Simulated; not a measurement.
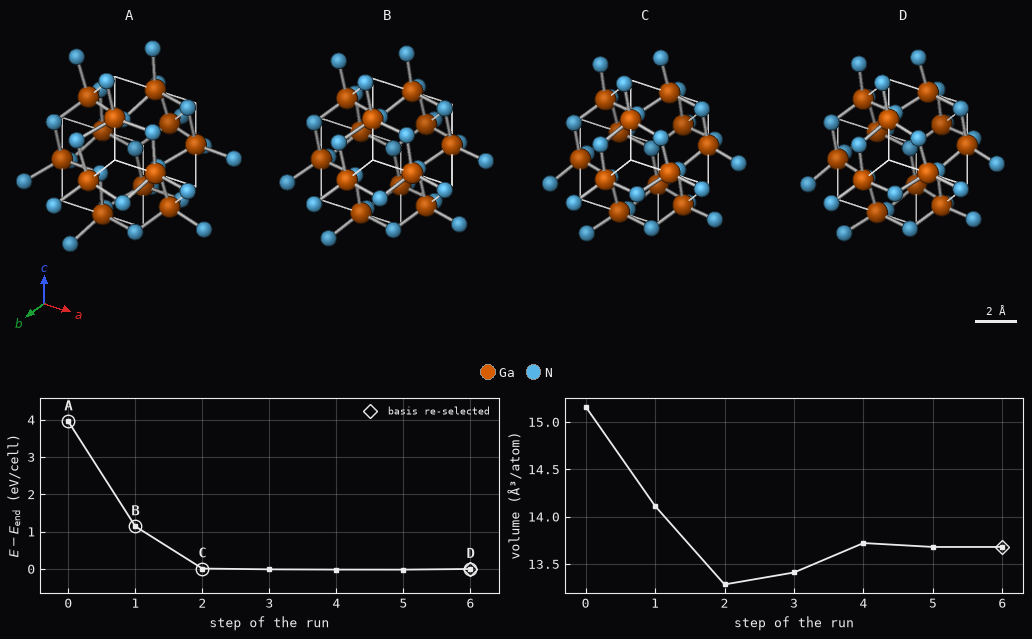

Frames of a relaxation of solid Ga$_{3}$N$_{4}$ (a generated structure, set up in P-43m) (coarse preliminary run), marked on the history of the run. Style: ball-and-stick. Shown: the cell of the calculation, from a free direction.

All numbers below come from an electronic-structure code, DFT PBE, scalar-relativistic, plane waves, PAW.

The input:
```yaml
crystal:
  lattice:
    - [4.73469614, 0.0, 0.0]
    - [0.0, 4.73469614, 0.0]
    - [0.0, 0.0, 4.73469614]
  atoms:
    - { symbol: Ga, position: [0.0, 0.0, 0.5] }
    - { symbol: Ga, position: [0.5, 0.0, 0.0] }
    - { symbol: Ga, position: [0.0, 0.5, 0.0] }
    - { symbol: "N", position: [0.28429461, 0.71570539, 0.28429461] }
    - { symbol: "N", position: [0.71570539, 0.28429461, 0.28429461] }
    - { symbol: "N", position: [0.28429461, 0.28429461, 0.71570539] }
    - { symbol: "N", position: [0.71570539, 0.71570539, 0.71570539] }
basis:
  ecutwfc: 420
kpoints:
  mp_grid: { grid: [4, 4, 4] }
hamiltonian:
  xc: pbe
scf:
  occupations: { method: gaussian, width: 0.1 }
  lower_state_search: "off"
output:
  forces: true
  stress: true
  eigenvalues: true
relax:
  adjacent_minimum: "off"
  f_tol: 0.04
  max_steps: 70
  cell: { stress_tol: 0.4 }
```

Launched with:
```bash
dft run input.yaml --threads 1 --pin off --max-ram 2048MiB --backend cpu --events-out ev --progress --plain --runs-dir out
```

### Describe the path.

The largest moves relative to the cell, 0.43 Å, are those of N4, N5, N6 and N7. N4 goes along [−1 1 −1]. Ga stays in place. The volume changes by −9.8 %, with a = b = c 4.735 → 4.575 Å (−3.4 %). Among the contacts that change: Ga1–N4 2.160 → 1.934 Å. Among the angles between lasting bonds that change: N4–Ga1–N5 123.6° → 100.5°, Ga1–N7–Ga2 101.6° → 113.6°, N4–Ga1–N6 102.9° → 114.1°. The space group stays P-43m (No. 215). The energy falls by 3.954 eV per cell of the calculation in 5 accepted moves (6 points after the start). The largest force component goes from 1.6 to 0.002 eV/Å. Pressure: −20.86 GPa at the start and −0.24 GPa at the end. The SCF was repeated once at an unchanged geometry on a basis and grid sized afresh for the cell, which shifted the energy by 17.4 meV per cell of the calculation at most. Energy changes below include the shifts from bases selected anew. From step 0 to 1: N atoms move most (0.19 Å), volume −6.9 %, energy −2.812 eV per cell of the calculation. From step 1 to 2: N atoms move most (0.19 Å), volume −5.9 %, energy −1.131 eV per cell of the calculation. From step 2 to 6: N atoms move most (0.05 Å), volume +3.0 %, energy −11.3 meV per cell of the calculation.

| step | E − E(0), meV/atom | largest force component, eV/Å | pressure, GPa | volume, Å³/atom | note |
| --- | --- | --- | --- | --- | --- |
| 0 | 0.00 | 1.6223 | -20.86 | 15.163 |  |
| 1 | -401.74 | 1.1645 | -12.59 | 14.113 |  |
| 2 | -563.29 | 0.1269 | 1.67 | 13.285 |  |
| 3 | -566.34 | 0.0350 | 1.61 | 13.411 |  |
| 4 | -567.24 | 0.0102 | -0.40 | 13.722 |  |
| 5 | -567.40 | 0.0021 | 0.00 | 13.681 |  |
| 6 | -564.91 | 0.0020 | -0.24 | 13.681 | same geometry, new basis |

Timing: the PBE cell relaxation behind this (7 atoms in its input) took 15 s of wall time on one thread of Intel Xeon Platinum 8559C (Emerald Rapids), with a peak memory of 0.47 GiB. The host was shared with other jobs. The program was a development build.
